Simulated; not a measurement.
# Geometry relaxation, with input and output: Bi

Bi (P6₃/mmc, 2 atoms in the cell), computed with DFT, PBEsol, all-electron LAPW, scalar-relativistic, no spin polarisation.

It belongs to a series of runs on one base structure; here: hcp relaxed under pressure, LAPW. Figures and captions count atoms from 1; the log counts them from 0 in places.

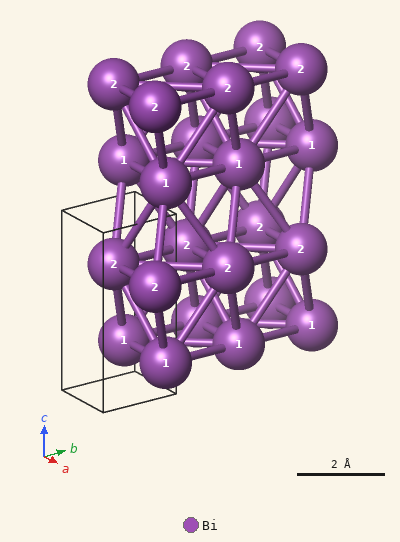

The structure as given in the input (ball-and-stick view of the cell of the calculation, repeated 2 × 3 × 2, seen slightly off an axis; atoms are numbered from 1 in the order of the input). An atom can appear more than once, as a periodic image.

## Summary

| quantity | value |
| --- | --- |
| outcome | converged |
| space group (tolerance 0.01 Å) | P6₃/mmc (194) |
| electrons in bands | 94 |
| free energy | −1171085.4345 eV |
| Fermi energy | 43.921 eV |
| pressure | 360.00 GPa |
| final volume | 26.02 Å³ |
| largest force (length of the vector) at the end | under 0.001 eV/Å |
| final cell | a = 2.665 Å, b = 2.665 Å, c = 4.229 Å, α = 90.00°, β = 90.00°, γ = 120.00° |
| hardware | 1 thread of Arm Neoverse V2, 112 GiB of memory available, shared host |
| wall time | 3.6 min |
| peak memory | 0.91 GiB |

## Remarks

Spin–orbit coupling is left out, which matters for Bi. The cell was relaxed to the target pressure of the input; what is minimised is then the enthalpy E + pV.

## Input file
```yaml
crystal:
  lattice:
    - [2.665596354, 0.0, 0.0]
    - [-1.332798177, 2.3084741588, 0.0]
    - [0.0, 0.0, 4.2293517835]
  atoms:
    - { symbol: Bi, position: [0.3333333333, 0.6666666667, 0.25] }
    - { symbol: Bi, position: [0.6666666667, 0.3333333333, 0.75] }
kpoints:
  mp_grid: { grid: [16, 16, 9] }
scf:
  occupations: { method: fermi_dirac, width: 0.08 }
hamiltonian:
  xc: pbesol
  pseudopotentials: { kind: all_electron, lapw: { basis_error: 0.0005 } }
output:
  forces: true
  stress: true
  eigenvalues: true
relax:
  f_tol: 0.005
  max_steps: 12
  cell: { p_target: 360.0, stress_tol: 0.18 }
```

Launch command:
```bash
dft run input.yaml --threads 1 --pin off --max-ram 3584MiB --backend cpu --events-out ev --progress --plain --runs-dir out
```

## What the program printed
```
The last accepted step is kept in [file] (removed where the run ends without a failure and the disk answers)
LAPW: plane waves up to 9.756 Å⁻¹, error target 5.0e-4 eV per atom; small_component_spin mean_spin; Bi in spheres of 1.268 Å, 47 of its electrons in bands, Dirac shells [] (how accurate: hamiltonian.pseudopotentials.lapw.basis_error, Limitations)
Engine: dft, aarch64-unknown-linux-gnu
Pseudopotentials: kind: all_electron
Pseudopotential: Bi, LAPW, valence charge 47, lapw/all_electron/scalar/gaussian/Bi, Koelling and Harmon's equation, gaussian nucleus
Functional definition: PBEsol
  exchange = pbesol_x
  correlation = pbesol_c
Crystal: 2 atoms, lattice volume = 26.025 Å³
Basis set: ecut = 362.636086838104 eV, 391 PW (Γ), exchange–correlation at level 2
Bands: 57, of which v1, the nominal top of the filled ones, is band 47 counted from 1 (46 counted from 0)
Symmetry: 24 space group operations
Space group: P63/mmc (ITA 194), of the structure as read, at distance tolerance 3.0e-5 Å
k-points: 150 of 2304
Non-local potential: Bi, projectors of the file, none
Initial density: superposition of atomic densities (chi_scale 0.1, normalization cell)
Initial wavefunctions: plane waves of lowest kinetic energy (no species holds an atomic orbital)
Functional: x = pbesol(κ = 0.804, μ = 0.12345679012345678), c = pbesol(β = 0.046)
iter 1 solved again at ethr=1.56e-5 eV; its pass at ethr=1.00e-1 eV (dr2=1.46e-2 eV) is discarded
SCF iter   1: F=—  HF=-1171085.506201 eV  |F-HF|=—  |Δ(HF+E_count)|=         —  Δρ=1.25e-2  dr2=1.47e-2  ethr=1.56e-5  ⟨swp⟩=3.7  Hψ=56354  notcnv=0
preconditioner: auto → Kerker (q_TF=auto, 3.379 Å⁻¹)  [metal: Δε(μ)=0.100 eV  Ē_g=30.574 eV  σ=0.080 eV  W_gap=0.30  n_scr=22 (ndim 8)  ℏωp=39.9 eV  f_vac=0.000  D(μ)=0.68/eV (n_scr^D=2)]
SCF iter   2: F=—  HF=-1171085.456398 eV  |F-HF|=—  |Δ(HF+E_count)|=   4.98e-2  Δρ=7.78e-3  dr2=7.48e-3  ethr=1.56e-5  ⟨swp⟩=2.2  Hψ=24068  notcnv=0
SCF iter   3: F=—  HF=-1171085.452879 eV  |F-HF|=—  |Δ(HF+E_count)|=   3.52e-3  Δρ=4.37e-3  dr2=2.78e-3  ethr=7.96e-6  ⟨swp⟩=2.0  Hψ=24029  notcnv=0
SCF iter   4: F=—  HF=-1171085.452575 eV  |F-HF|=—  |Δ(HF+E_count)|=   3.04e-4  Δρ=1.99e-3  dr2=6.91e-4  ethr=2.96e-6  ⟨swp⟩=2.0  Hψ=24029  notcnv=0
iter 5 solved again at ethr=5.90e-8 eV; its pass at ethr=7.35e-7 eV (dr2=5.54e-5 eV) is discarded
SCF iter   5: F=—  HF=-1171085.452438 eV  |F-HF|=—  |Δ(HF+E_count)|=   1.37e-4  Δρ=4.94e-4  dr2=5.54e-5  ethr=5.90e-8  ⟨swp⟩=2.0  Hψ=41458  notcnv=0
SCF iter   6: F=—  HF=-1171085.452415 eV  |F-HF|=—  |Δ(HF+E_count)|=   2.30e-5  Δρ=1.06e-4  dr2=1.99e-6  ethr=5.90e-8  ⟨swp⟩=2.3  Hψ=24079  notcnv=0
SCF iter   7: F=—  HF=-1171085.452415 eV  |F-HF|=—  |Δ(HF+E_count)|=   1.52e-7  Δρ=2.21e-5  dr2=1.19e-7  ethr=2.12e-9  ⟨swp⟩=2.2  Hψ=24057  notcnv=0
SCF iter   8: F=-1171085.452415 eV  HF=-1171085.452415 eV  |F-HF|=1.63e-9  |Δ(HF+E_count)|=   4.33e-8  Δρ=6.71e-6  dr2=8.50e-9  ethr=1.27e-10  ⟨swp⟩=2.0  Hψ=24036  notcnv=0
SCF 1 converged in 8 iterations: F = -1171085.452415 eV  dr2 = 8.50e-9
relax step   1: F+E_penalty+E_count = -1171085.45241492 eV  Δ(F+E_penalty+E_count) = +0.000e0 eV  max|allowed force component| = 3.007e-17 eV/Å  Δτ_max = 0.0000 Å  P = +359.606 GPa  Ω = 26.025 Å³  (8 SCF iters, accepted)
Crystal: 2 atoms, lattice volume = 25.971 Å³
Basis set: ecut = 363.13704233422374 eV, 391 PW (Γ), exchange–correlation at level 2
Initial density: handed on by an earlier stage of this run
Initial wavefunctions: those handed on with the density
iter 1 solved again at ethr=4.70e-9 eV; its pass at ethr=1.00e-1 eV (dr2=4.42e-6 eV) is discarded
SCF iter   1: F=—  HF=-1171085.331137 eV  |F-HF|=—  |Δ(HF+E_count)|=         —  Δρ=3.64e-5  dr2=1.35e-7  ethr=4.70e-9  ⟨swp⟩=5.5  Hψ=44208  notcnv=0
preconditioner: auto → Kerker (q_TF=auto, 3.381 Å⁻¹)  [metal: Δε(μ)=0.099 eV  Ē_g=30.810 eV  σ=0.080 eV  W_gap=0.29  n_scr=22 (ndim 8)  ℏωp=39.9 eV  f_vac=0.000  D(μ)=0.69/eV (n_scr^D=2)]
SCF iter   2: F=—  HF=-1171085.331137 eV  |F-HF|=—  |Δ(HF+E_count)|=   2.14e-7  Δρ=2.16e-5  dr2=5.43e-8  ethr=1.44e-10  ⟨swp⟩=2.1  Hψ=24041  notcnv=0
SCF iter   3: F=-1171085.331137 eV  HF=-1171085.331137 eV  |F-HF|=4.89e-9  |Δ(HF+E_count)|=   4.49e-8  Δρ=7.20e-6  dr2=8.42e-9  ethr=5.78e-11  ⟨swp⟩=2.1  Hψ=24045  notcnv=0
SCF 2 converged in 3 iterations: F = -1171085.331137 eV  dr2 = 8.42e-9
relax step   2: F+E_penalty+E_count = -1171085.33113686 eV  Δ(F+E_penalty+E_count) = +1.213e-1 eV  max|allowed force component| = 1.110e-16 eV/Å  Δτ_max = 0.0000 Å  P = +362.269 GPa  Ω = 25.971 Å³  (3 SCF iters, rejected (line search))
Crystal: 2 atoms, lattice volume = 26.017 Å³
Basis set: ecut = 362.71030708373877 eV, 391 PW (Γ), exchange–correlation at level 2
iter 1 solved again at ethr=3.34e-9 eV; its pass at ethr=1.00e-1 eV (dr2=3.14e-6 eV) is discarded
SCF iter   1: F=—  HF=-1171085.434477 eV  |F-HF|=—  |Δ(HF+E_count)|=         —  Δρ=2.43e-5  dr2=6.02e-8  ethr=3.34e-9  ⟨swp⟩=5.4  Hψ=44122  notcnv=0
preconditioner: auto → Kerker (q_TF=auto, 3.380 Å⁻¹)  [metal: Δε(μ)=0.098 eV  Ē_g=30.794 eV  σ=0.080 eV  W_gap=0.29  n_scr=22 (ndim 8)  ℏωp=39.9 eV  f_vac=0.000  D(μ)=0.69/eV (n_scr^D=2)]
SCF iter   2: F=-1171085.434477 eV  HF=-1171085.434477 eV  |F-HF|=3.77e-8  |Δ(HF+E_count)|=   1.42e-7  Δρ=1.40e-5  dr2=2.31e-8  ethr=6.40e-11  ⟨swp⟩=2.3  Hψ=24099  notcnv=0
SCF 3 converged in 2 iterations: F = -1171085.434477 eV  dr2 = 2.31e-8
relax step   3: F+E_penalty+E_count = -1171085.43447696 eV  Δ(F+E_penalty+E_count) = +1.794e-2 eV  max|allowed force component| = 7.633e-17 eV/Å  Δτ_max = 0.0000 Å  P = +360.000 GPa  Ω = 26.017 Å³  (2 SCF iters, accepted)
iter 1 solved again at ethr=2.13e-11 eV; its pass at ethr=1.00e-1 eV (dr2=2.00e-8 eV) is discarded
SCF iter   1: F=—  HF=-1171085.434477 eV  |F-HF|=—  |Δ(HF+E_count)|=         —  Δρ=1.35e-5  dr2=1.81e-8  ethr=2.13e-11  ⟨swp⟩=6.5  Hψ=52865  notcnv=0
SCF iter   2: F=-1171085.434477 eV  HF=-1171085.434477 eV  |F-HF|=7.68e-9  |Δ(HF+E_count)|=   3.93e-8  Δρ=8.18e-6  dr2=7.73e-9  ethr=1.93e-11  ⟨swp⟩=2.0  Hψ=24029  notcnv=0
SCF 4 converged in 2 iterations: F = -1171085.434477 eV  dr2 = 7.73e-9
relax step   4: F+E_penalty+E_count = -1171085.43447697 eV  Δ(F+E_penalty+E_count) = -7.683e-9 eV  max|allowed force component| = 7.633e-17 eV/Å  Δτ_max = 0.0000 Å  P = +360.000 GPa  Ω = 26.017 Å³  stress off target by 2.11e-2 GPa  SCF on the basis re-selected at this cell (its energy is not comparable with the rows above)  (2 SCF iters)
```

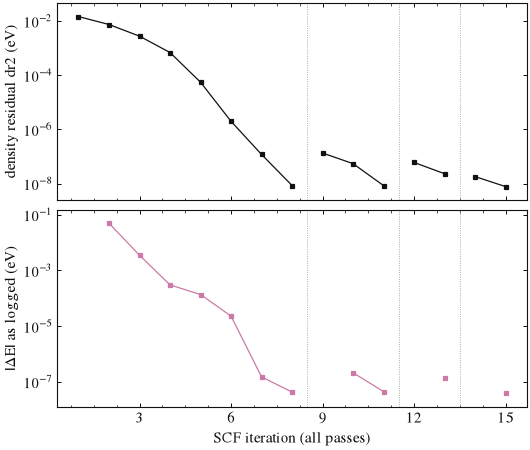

Convergence of the self-consistent field: density residual dr2 and size of the energy change against the SCF iteration. The dotted lines part the SCF passes of the relaxation: geometry steps, rejected trials and re-solves on a re-selected basis. The passes take 8, 3, 2 and 2 iterations.

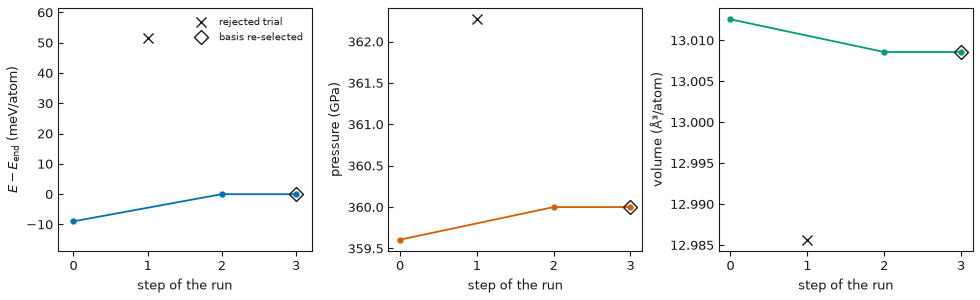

Progress of the relaxation, step by step (the first geometry is step 0 here and step 1 in the log). The atoms keep their places (all moves are under 0.005 Å). The cell doesn't change. The space group stays P6_3/mmc (No. 194). Over 2 geometry steps the energy rises by 9.0 meV per atom. All forces vanish by symmetry, so only the cell relaxes. The pressure goes from 359.61 to 360.00 GPa. The line search rejected the trial step at point 1 (counted from 0) and went back. A last SCF at the same geometry on a re-selected plane-wave basis shifts the energy by next to nothing (0.0 meV per atom). (Atoms are counted from 1 in the order of the input.)

```
basis re-selected at this cell: Δ(F+E_penalty+E_count) = -7.683e-9 eV, ΔP = -0.000 GPa vs the last step (what re-selecting the basis moved, after the strain that the cell walked since its last selection, with what the two solves' SCF thresholds leave and, on support functions, any second-order correction that the steps lacked; it is no measure of the basis error at this ecutwfc). This SCF's stress stands 2.11e-2 GPa from its target on what of the cell is left free (relax.cell.stress_tol is 1.80e-1 GPa) and its largest allowed force component is 7.63e-17 eV/Å (relax.f_tol is 5.00e-3 eV/Å): within both
SCF converged after 2 iterations
Free energy (F): -1171085.434477 eV
Harris-Foulkes:  -1171085.434477 eV  (|F-HF|=7.68e-9)
Internal energy: -1171085.420319 eV  (E = F + TS)
E sigma→0 (E₀):  -1171085.427398 eV
Entropy (-TS):   -0.014158 eV (-7.079 meV/atom)
Fermi energy:    43.921115 eV
--- Per-component energies (eV) ---
  E_band       = -10971.075299
  E_kinetic    = 1355739.537814
  E_xc         = -21328.352946
  E_electrostatic = -2505496.605187  (all electrons and nuclei)
  E_smearing   = -0.014158  (= −TS)
  E_closure    = 0.000000  (closes the sum)
  E_atoms      = -1171094.363200  (free atoms, spherical and without spin; not in F)
  Σ components = -1171085.434477   (vs F -1171085.434477, Δ=0.00e0)
  Basis errors (estimates in eV, not in F): energy 1.1e-4 per atom: plane waves 1.1e-4 (5.7e-5 summed), levels above the bands 3.4e-88, relativity 7.3e-9, radial functions 5.8e-6, core shells 5.3e-8; eigenvalues (radial functions only) 5.8e-7; not estimated: angular momenta, meshes, grids; target (lapw.basis_error) 5.0e-4; muffin-tin radii Bi 1.268 Å
--- Forces (eV/Å), atoms counted from 1 ---
  atom   1  Bi     0.00000000    -0.00000000     0.00000000
  atom   2  Bi     0.00000000     0.00000000     0.00000000
  max |Σ_I F_I| component: 1.39e-17 eV/Å
--- Stress (GPa, compression-positive) ---
      360.010828      -0.000000       0.000000
       -0.000000     360.010828      -0.000000
        0.000000      -0.000000     359.978935
  P = ⅓ Tr σ = 360.0002 GPa (3600.002 kbar)
--- Band table (eV; the first three rows and the last of 150) ---
  k-point 0: bands = ["-382.8740", "-382.8740", "-382.8722", "-382.8722", "-382.8722", "-382.8722", "-382.8566", "-382.8566", "-382.8566", "-382.8566", "-111.4869", "-111.4778", "-106.3138", "-106.3137", "-106.3124", "-106.3124", "-106.3122", "-106.3122", "-106.3069", "-106.3069", "-106.3069", "-106.3069", "-106.2939", "-106.2939", "-106.2937", "-106.2937", "-49.9409", "-49.7821", "-49.7821", "-49.7805", "-49.7540", "-49.7540", "16.6596", "17.5862", "17.6740", "17.6740", "17.8766", "17.8766", "18.0275", "18.0275", "19.2308", "19.2308", "19.2601", "30.5642", "31.2162", "49.1992", "50.9346", "50.9346", "51.3277", "51.5110", "54.9711", "54.9711", "56.2378", "56.2378", "59.1053", "60.6242", "60.7763"]
  k-point 1: bands = ["-382.8740", "-382.8740", "-382.8722", "-382.8722", "-382.8722", "-382.8722", "-382.8566", "-382.8566", "-382.8566", "-382.8566", "-111.4866", "-111.4780", "-106.3138", "-106.3137", "-106.3124", "-106.3124", "-106.3122", "-106.3122", "-106.3069", "-106.3069", "-106.3069", "-106.3069", "-106.2939", "-106.2939", "-106.2937", "-106.2937", "-49.9361", "-49.7854", "-49.7813", "-49.7813", "-49.7549", "-49.7549", "16.6917", "17.5792", "17.6194", "17.6194", "17.8481", "17.8481", "18.1256", "18.1256", "19.2184", "19.2184", "19.3853", "28.4920", "33.5026", "49.0359", "50.9473", "50.9473", "51.0954", "51.5239", "54.6936", "54.6936", "56.4425", "56.4425", "58.8381", "59.4647", "60.6441"]
  k-point 2: bands = ["-382.8740", "-382.8740", "-382.8722", "-382.8722", "-382.8722", "-382.8722", "-382.8566", "-382.8566", "-382.8566", "-382.8566", "-111.4858", "-111.4788", "-106.3138", "-106.3137", "-106.3123", "-106.3123", "-106.3122", "-106.3122", "-106.3069", "-106.3069", "-106.3069", "-106.3069", "-106.2939", "-106.2939", "-106.2937", "-106.2937", "-49.9222", "-49.7994", "-49.7789", "-49.7789", "-49.7573", "-49.7573", "16.7843", "17.5363", "17.5440", "17.5440", "17.7732", "17.7732", "18.3258", "18.3258", "19.1750", "19.1750", "19.7864", "26.3604", "36.2729", "48.6759", "50.5477", "50.9142", "51.0271", "51.0271", "53.9982", "53.9982", "56.9910", "56.9910", "57.3292", "60.2194", "60.3167"]
  k-point 149: bands = ["-382.8740", "-382.8740", "-382.8722", "-382.8722", "-382.8722", "-382.8722", "-382.8566", "-382.8566", "-382.8566", "-382.8566", "-111.4775", "-111.4774", "-106.3137", "-106.3137", "-106.3124", "-106.3123", "-106.3123", "-106.3123", "-106.3069", "-106.3069", "-106.3069", "-106.3069", "-106.2939", "-106.2939", "-106.2938", "-106.2938", "-49.8902", "-49.8889", "-49.8396", "-49.8315", "-49.7978", "-49.7966", "16.9617", "16.9651", "17.5565", "17.8400", "18.0935", "18.1729", "18.4224", "18.4231", "19.2331", "19.2785", "32.2999", "33.1968", "34.4615", "35.3144", "36.6600", "37.7345", "49.3671", "49.9465", "52.0319", "53.9375", "55.3061", "55.7096", "61.3843", "61.5306", "62.6037"]
--- Relaxed structure (3 steps of the walk, 2 accepted, 1 SCFs on fresh bases) ---
  F+E_penalty+E_count = -1171085.43447697 eV   max|allowed force component| = 7.633e-17 eV/Å   (the final SCF, on the basis selected at the relaxed cell)
  cell:  # Å, volume = 26.0172 Å³
    - [2.66536392734111, 0.0, 0.0]
    - [-1.332681963670555, 2.308272871408062, 0.0]
    - [0.0, 0.0, 4.2287911185815465]
  atoms:
    - { symbol: Bi, position: [0.3333333333333333, 0.6666666666666666, 0.24999999999999997] }
    - { symbol: Bi, position: [0.6666666666666666, 0.3333333333333333, 0.75] }
```

## Trajectory as extended XYZ (Å, eV, eV/Å), 4 frames, from step=1 to step=4
```
2
Lattice="2.6656 0.0000 0.0000 -1.3328 2.3085 0.0000 0.0000 0.0000 4.2294" Properties=species:S:1:pos:R:3:forces:R:3 step=1 energy=-1171085.45241 pressure_GPa=359.61
Bi    0.0000    1.5390    1.0573    0.0000   0.0000   0.0000
Bi    1.3328    0.7695    3.1720    0.0000   0.0000   0.0000
2
Lattice="2.6638 0.0000 0.0000 -1.3319 2.3070 0.0000 0.0000 0.0000 4.2262" Properties=species:S:1:pos:R:3:forces:R:3 step=2 energy=-1171085.33114 pressure_GPa=362.27 accepted=F
Bi    0.0000    1.5380    1.0565    0.0000   0.0000   0.0000
Bi    1.3319    0.7690    3.1696    0.0000   0.0000   0.0000
2
Lattice="2.6654 0.0000 0.0000 -1.3327 2.3083 0.0000 0.0000 0.0000 4.2288" Properties=species:S:1:pos:R:3:forces:R:3 step=3 energy=-1171085.43448 pressure_GPa=360.00
Bi    0.0000    1.5388    1.0572    0.0000   0.0000   0.0000
Bi    1.3327    0.7694    3.1716    0.0000   0.0000   0.0000
2
Lattice="2.6654 0.0000 0.0000 -1.3327 2.3083 0.0000 0.0000 0.0000 4.2288" Properties=species:S:1:pos:R:3:forces:R:3 step=4 energy=-1171085.43448 pressure_GPa=360.00
Bi    0.0000    1.5388    1.0572    0.0000   0.0000   0.0000
Bi    1.3327    0.7694    3.1716    0.0000   0.0000   0.0000
```
